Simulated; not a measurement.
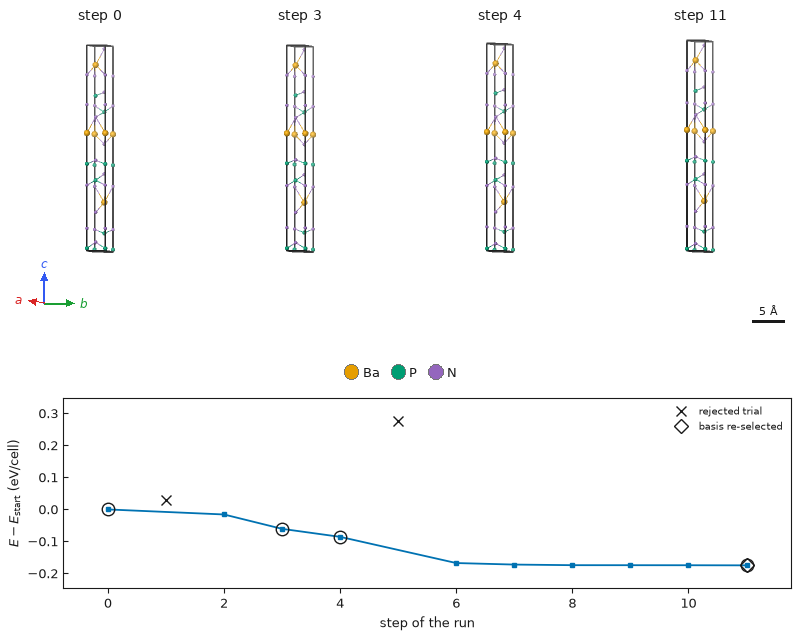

Frames of a relaxation of a crystal of BaP2N4 (built on the GeSb2Te4-160 type type), marked on the history of the run. Style: ball-and-stick. Shown: the conventional cell (3 times the calculation's cell), from a free direction. Lengths and directions refer to the drawn axes.

Level of theory: DFT, r2SCAN+rVV10, plane waves, PAW. Set-up: plane-wave cutoff 500 eV; k-point mesh 10 × 10 × 10; occupations fermi dirac; smearing width 0.03 eV; no spin polarisation; cell and atoms relaxed; force threshold 0.01 eV/Å; at most 120 steps.

**What happens along the run?**

The energy falls by 0.175 eV per cell of the calculation in 8 accepted moves (11 points after the start). Largest force component: 0.42 eV/Å at the start, 0.0023 eV/Å at the end. Pressure: 1.70 GPa at the start and 0.00 GPa at the end. The line search rejected the trial steps at points 1, 5 of the run, counted from 0. At 1 point the geometry stayed and the basis and grid were re-selected for the new cell (energy shift of 0.3 meV per cell of the calculation at most each time). The atom that moves furthest relative to the cell is an N atom (0.28 Å along −c). By element the largest moves are N 0.28 Å, P 0.20 Å, Ba 0.07 Å. The drawn cell changes as follows: a = b 2.935 → 2.922 Å (−0.4 %), c 32.839 → 33.593 Å (+2.3 %); the volume changes by +1.4 %. Near-neighbour distances that change, for instance: N–P 2.239 → 2.595 Å, Ba–N 3.126 → 2.996 Å, N–P 2.007 → 1.918 Å, Ba–N 2.365 → 2.428 Å. Bond angles that change, for instance: N–P–N 174.1° → 179.7°, N–P–N 94.0° → 99.3°, P–N–P 94.0° → 99.3°. The space group stays R3m (No. 160). From step 0 to 3: a P atom moves most (0.11 Å), volume +0.7 %, energy −60.6 meV per cell of the calculation. From step 3 to 4: an N atom moves most (0.15 Å), volume +0.3 %, energy −25.0 meV per cell of the calculation. From step 4 to 11: a P atom moves most (0.06 Å), volume +0.3 %, energy −89.0 meV per cell of the calculation.

The r2SCAN+rVV10 relaxation behind this (7 atoms in its input) needed 5.2 min (wall time) on 4 threads of Arm Neoverse V1, with a peak memory of 0.83 GiB. The command was `dft run input.yaml --threads 4 --pin off --max-ram 4608MiB --backend cpu --events-out ev --progress --plain --runs-dir out`. The host was shared, so the time is rough. The program was a development build.
